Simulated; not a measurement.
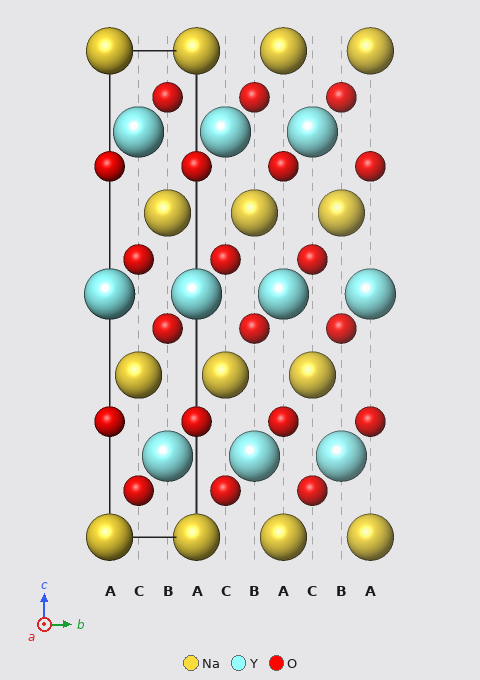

The picture looks along a close-packed row of the hexagonal mesh; c points upwards. The dashed lines mark the three columns A (0, 0), B (1/3, 2/3) and C (2/3, 1/3). The sequence starts with the first layer at or above the cell's origin.

NaYO₂ (space group R-3m, No. 166): the input geometry of an electronic-structure calculation (not necessarily at equilibrium); the starting structure was generated, so it need not be a known form of this composition.

Read off the stacking sequence over one period.

Na(A) – O(C) – Y(B) – O(A) – Na(C) – O(B) – Y(A) – O(C) – Na(B) – O(A) – Y(C) – O(B) (twelve layers in 16.49 Å).

How are the O layers alone stacked?

O layers alone: CABCAB, the cubic close-packed type.

Which positions between or in the O layers do the other atoms fill?

Y: three octahedral sites; Na: three octahedral sites in each hexagonal cell.

What short polytype symbol fits?

Polytype symbol O3, Delmas's symbol (site of Na and number of slabs in the repeat).

Time and hardware: the HSE06 single point behind this (4 atoms in its input) took 7.8 s on 4 threads of Intel Xeon 6975P-C (Granite Rapids). The host was shared with other jobs. The program was a development build.
